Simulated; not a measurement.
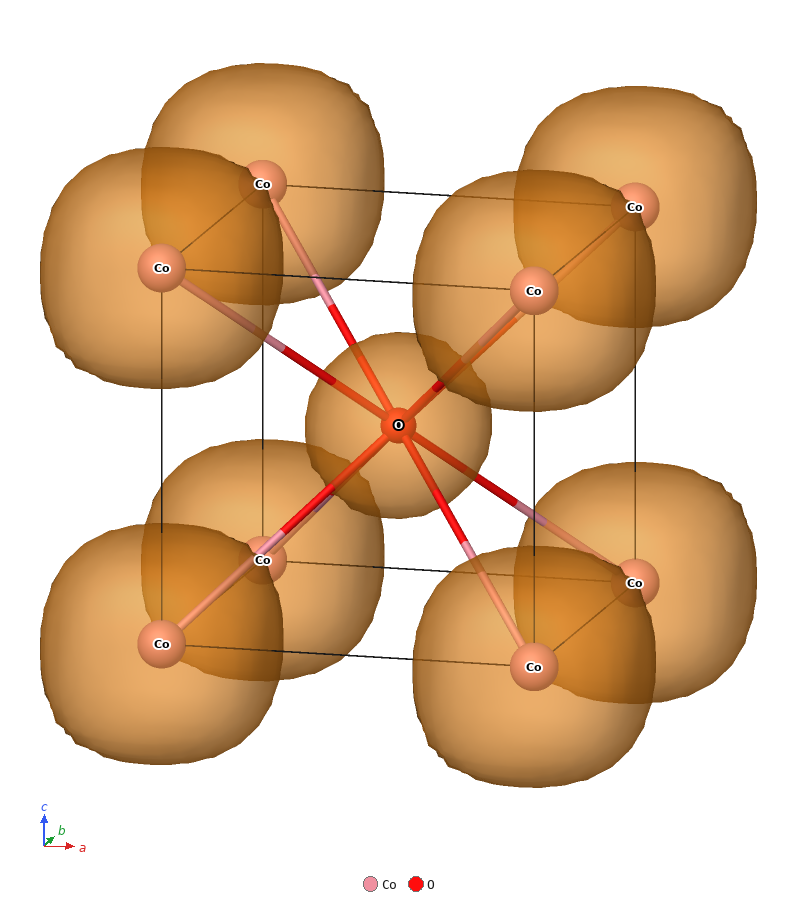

CoO. Isosurfaces of the spin density at +0.15 (orange) and −0.15 e/Å³ (purple), seen at an oblique angle. Sticks mark near contacts.

Space group Pm-3m; a generated structure, not necessarily the stable one; built by placing these elements on a known structure type; computed pressure about −9 GPa in this cell; spin-polarised.

These are results of an electronic-structure code, Kohn-Sham DFT of a periodic cell, LDA, built-in PAW, not measurements.

The density is the valence pseudo-density of a PAW calculation; it isn't the true density close to the nuclei.

```
CELL_PARAMETERS angstrom
2.57053 0.00000 0.00000
0.00000 2.57053 0.00000
0.00000 0.00000 2.57053
ATOMIC_POSITIONS crystal
Co 0.00000 0.00000 0.00000
O 0.50000 0.50000 0.50000
```

Where is the spin, and how is it ordered?

Answer. The largest spin moments sit on Co: +2.4 μB in one cell of 2 atoms, with smaller moments on other sites: O (up to +0.50 μB): parallel main moments, as the calculation's own cell holds one site of this kind. The cell of the calculation (2 atoms) carries 3.0 μB of net spin moment. Only one sign reaches the isovalue.

Cost: the LDA single point behind this (2 atoms in its input) needed 1.8 s of wall time on 2 threads of Intel Xeon Platinum 8259CL (Skylake/Cascade Lake), with a peak memory of 0.32 GiB. Launch command: `dft run input.yaml --threads 2 --pin off --max-ram 5632MiB --backend cpu --events-out ev --progress --plain --runs-dir out`. The host was shared, and the program was a development build.
